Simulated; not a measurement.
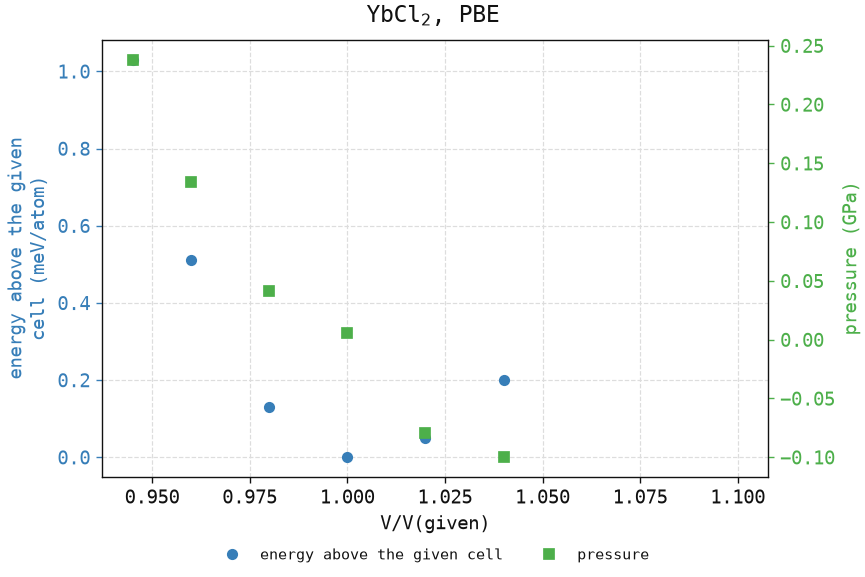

The figure shows the energy above the given cell and pressure against V/V(given) for YbCl₂, space group I4/mmm (No. 139) (cell built by us, not taken from a database).

Structure:
```xyz
3
Lattice="-1.7528 1.7528 6.8155 1.7528 -1.7528 6.8155 1.7528 1.7528 -6.8155" Properties=species:S:1:pos:R:3 pbc="T T T"
Yb    0.0000    0.0000    0.0000
Cl    0.0000    0.0000    5.2562
Cl    0.0000    0.0000    8.3748
```

How it was computed, with an electronic-structure code: plane-wave density functional theory, PAW datasets, Gaussian smearing 0.05 eV: equation of state, the given cell scaled in volume with shape and atoms relaxed at each volume (as far as symmetry leaves them free). Level: PBE, no spin polarisation.

```csv
setting,value
PAW set,soft_2
wave cutoff,420 eV
k mesh,14×14×14
```

V(given) is 27.92 Å³/atom.

The points at V/V(given) 1.070 and 1.100 are left out of the plot. What values does the calculation give there?

```json
{"V/V(given)": "1.070", "energy above the given cell (meV/atom)": "0.55", "pressure (GPa)": "-0.135"}
{"V/V(given)": "1.100", "energy above the given cell (meV/atom)": "0.95", "pressure (GPa)": "-0.143"}
```

Caveats: no fit given, since scatter or the place of the minimum failed its tests.

Wall time of the runs with 3 atoms in the input, where recorded: PBE single point, 77 s; PBE fixed-volume relaxation (7 runs), 77 s to 1.9 min each. They ran on 2 threads of Arm Neoverse V2. This isn't a like-for-like benchmark. The hosts were shared with other jobs. The program was a development build.
